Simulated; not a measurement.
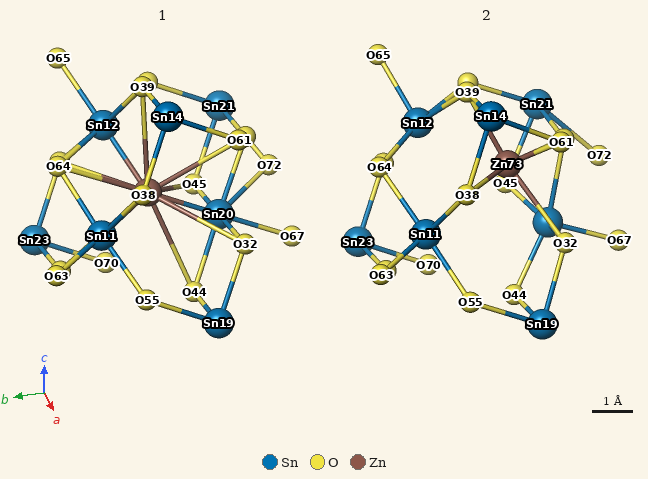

Two geometries of a defect cell of composition Sn24O48Zn (cell charge +2), drawn at one scale. One is the start of a relaxation, the other its converged end. Style: ball-and-stick. Shown: the atoms within 4.2 Å of the atom that moves most (axes of the cell of the calculation (origin shifted)), from a free direction.

Computed with an electronic-structure code, DFT, PBEsol, PAW, plane waves. Settings: plane-wave cutoff 420 eV; k-point mesh 1 × 1 × 1; mesh shifted by (0.25, 0.25, 0.25); no spin polarisation; atoms relaxed in a fixed cell; force threshold 0.03 eV/Å; at most 80 steps.

### Which one is relaxed?

Structure 2 is the relaxed one. The atom that moves furthest is the Zn atom (1.37 Å roughly along [−2 −3 0]). Largest moves by element: Zn 1.37 Å, O 1.08 Å, Sn 0.35 Å. The cell stays as it was. Near-neighbour distances that change, for instance: O–Zn 3.429 → 1.985 Å, O–Zn 2.949 → 4.147 Å, O–Zn 2.945 → 4.057 Å, O–Zn 2.915 → 2.102 Å. New near contacts form: O–Zn (3.43 → 1.98 Å). Near contacts open: O–Sn (2.35 → 3.15 Å), Sn–Zn (2.04 → 2.70 Å), Sn–Zn (2.11 → 2.77 Å). Among the angles between lasting bonds that change: O–Sn–O 179.2° → 151.8°, O–Sn–O 178.8° → 157.4°, O–Sn–O 91.1° → 110.8°. The energy falls by 14.975 eV per cell of the calculation in 15 geometry steps. The largest force component goes from 9.8 to 0.018 eV/Å.

Limits of the set-up: the cell is charged, on a uniform background, and energies carry no finite-size correction.

Timing: the PBEsol relaxation behind this (73 atoms in its input) took 32 s (wall time) on one NVIDIA GB300 GPU, with 8 threads of Arm Neoverse V2. Launch command: `dft run in.yaml --threads 8 --pin off --max-ram 118750MiB --runs-dir r --events-out ev --progress --plain --backend cuda --devices 0,`. The host was shared, and the program was a development build.
